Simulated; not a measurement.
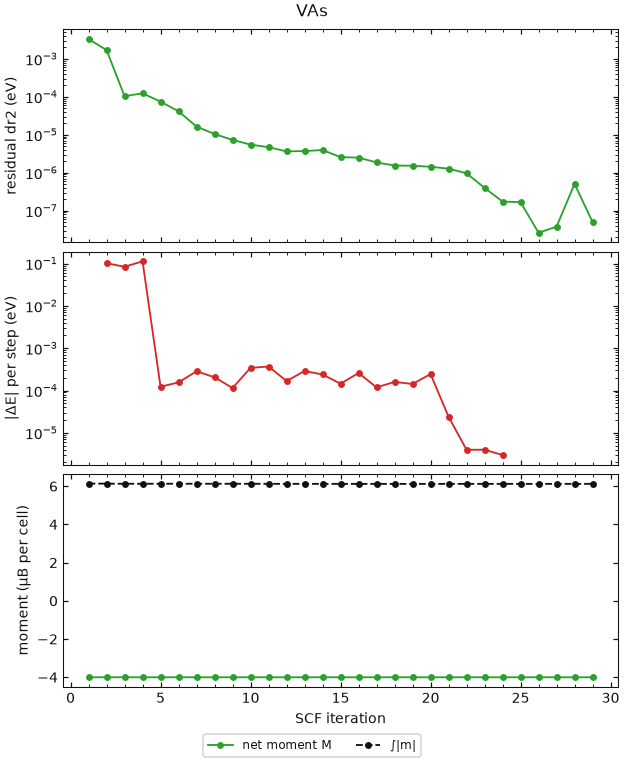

The plot shows the SCF iterations of a calculation: density residual dr2, step-to-step change of the Harris–Foulkes energy, magnetic moments. The run starts from the density of an earlier run. Energy differences below 3 × 10⁻⁶ eV aren't drawn. dr2 is the charge part; the magnetisation has a residual of its own.

VAs (F-43m, 4 atoms in the cell); DFT, PAW plane waves, PBE+U; cutoff 420 eV, 6×6×4 k-mesh, Fermi–Dirac smearing of 0.0588 eV, collinear spins, U = 5.78 eV on V d.

> Did the calculation converge?

Converged, in 29 iterations. The residual lingers near 2.6 × 10⁻⁶ from about step 10 to 20 before it falls again. The program keeps the magnetisation out of the quasi-Newton mixer until iteration 5 and then restarts the mixer with it.

> What is the residual at the start and at the end?

It starts near 3 × 10⁻³ and ends near 5 × 10⁻⁸ eV.

> How do the moments develop?

The net moment stays at −4.0 μB per cell. ∫|m| ends at 6.1 μB.

The run behind this (4 atoms in its input) took 5.4 min on one thread (processor not recorded). The program was a development build.
